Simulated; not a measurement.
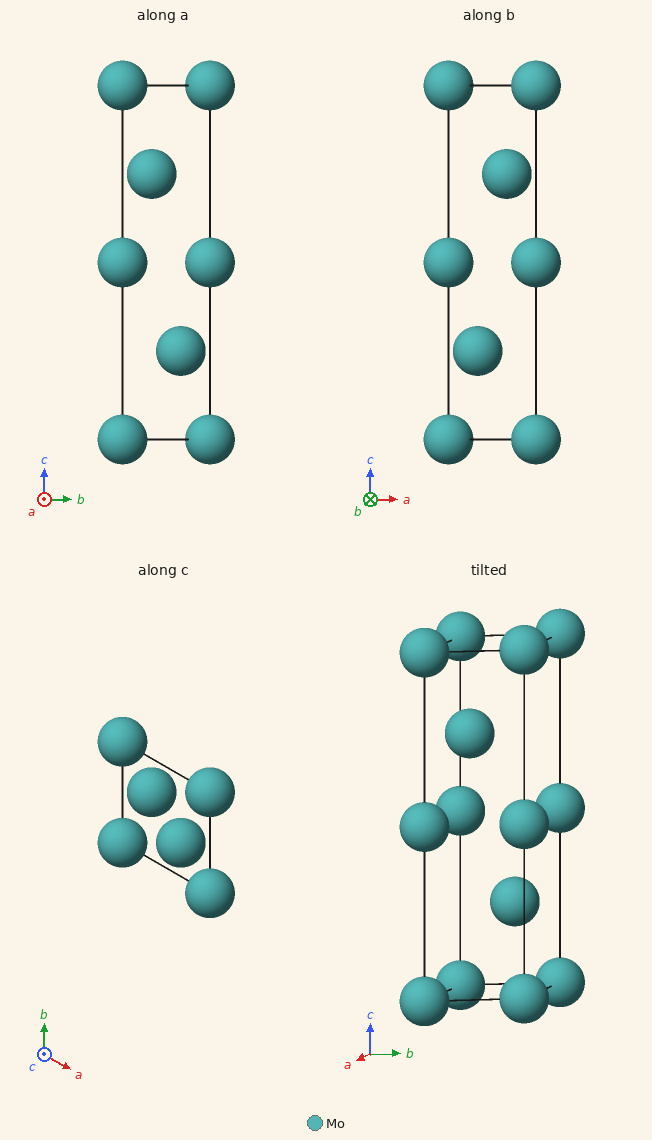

An orthographic spheres-only view of the structure, along the a axis, along the b axis, along the c axis and slightly off an axis. The lines enclose the conventional unit cell; boundary atoms appear with their images.

Lattice parameters: a = 2.8048 Å, b = 2.8048 Å, c = 9.8252 Å, α = 90.000°, β = 90.000°, γ = 120.000°.

**Express the structure as a CIF with its space group and independent sites.**

```cif
data_structure
_symmetry_space_group_name_H-M 'P 63/m m c'
_symmetry_Int_Tables_number 194
_cell_length_a 2.8048
_cell_length_b 2.8048
_cell_length_c 9.8252
_cell_angle_alpha 90.000
_cell_angle_beta 90.000
_cell_angle_gamma 120.000
_cell_volume 66.94
loop_
_atom_site_label
_atom_site_type_symbol
_atom_site_symmetry_multiplicity
_atom_site_Wyckoff_symbol
_atom_site_fract_x
_atom_site_fract_y
_atom_site_fract_z
_atom_site_occupancy
Mo1 Mo 2 a 0.0000 0.0000 0.0000 1
Mo2 Mo 2 c 0.3333 0.6667 0.2500 1
```

Provenance: a structure type filled with this element by a generator (whether the element takes this form wasn't checked). Earlier steps of the study may have refined or changed the cell and positions. It went into a calculation with the program.

The BLYP equation of state behind this (4 atoms in its input) took 6.3 s on 2 threads of Arm Neoverse V1. Launch command: `dft run input.yaml --threads 2 --pin off --max-ram 5120MiB --backend cpu --events-out ev --progress --plain --runs-dir out`. The host was shared, and the program was a development build.
